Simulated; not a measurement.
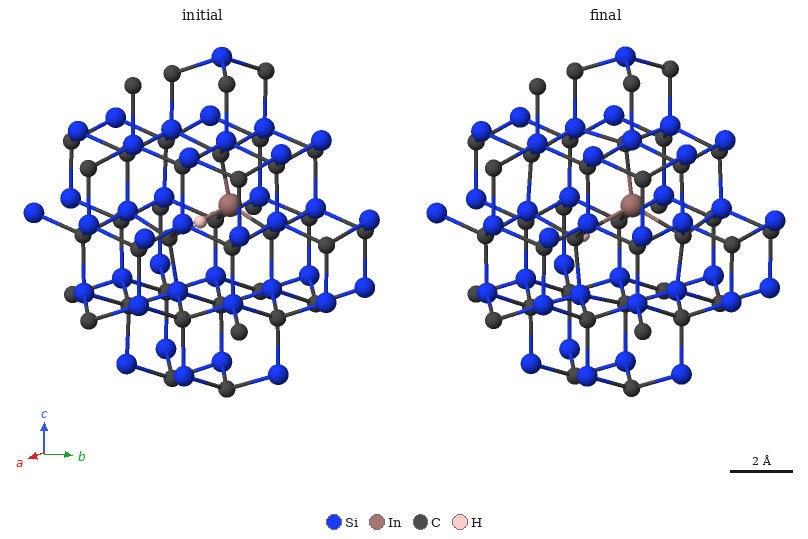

The structure of a defect cell of composition Si47InC48H (cell charge −1) before (left) and after (right) a relaxation, at one scale.

Style: ball-and-stick. Shown: the atoms within 5.8 Å of the atom that moves most (axes of the cell of the calculation (origin shifted)), slightly off an axis.

Level of theory: DFT, PBEsol, PAW, plane waves. Set-up: plane-wave cutoff 420 eV; k-point mesh 1 × 1 × 1; mesh shifted by (0.25, 0.25, 0.25); collinear spin; atoms relaxed in a fixed cell; force threshold 0.03 eV/Å; at most 80 steps.

### Describe what moved and what it gained.

The H atom moves most: 1.02 Å along [−1 −3 −2]. Largest moves by element: H 1.02 Å, C 0.34 Å, In 0.18 Å, Si 0.14 Å. The lattice vectors keep their values. Among the contacts that change: H–In 1.300 → 1.877 Å, C–In 1.772 → 2.130 Å, C–In 1.772 → 2.067 Å, C–In 2.618 → 2.363 Å. Bond angles that change, for instance: Si–C–H 99.0° → 147.4°, Si–C–H 100.0° → 81.6°, Si–C–In 118.1° → 103.4°. The energy falls by 8.661 eV per cell of the calculation in 11 geometry steps. Largest force component: 12 eV/Å at the start, 0.019 eV/Å at the end.

Limits of the set-up: the cell is charged, on a uniform background, and energies carry no finite-size correction.

Cost: the PBEsol relaxation behind this (97 atoms in its input) took 11 s of wall time on one NVIDIA GB200 GPU, with 8 threads of Arm Neoverse V2. Launch command: `dft run in.yaml --threads 8 --pin off --max-ram 118750MiB --runs-dir r --events-out ev --progress --plain --backend cuda --devices 0, --max-vram 170GiB`. The host was shared with other jobs. The program was a development build.
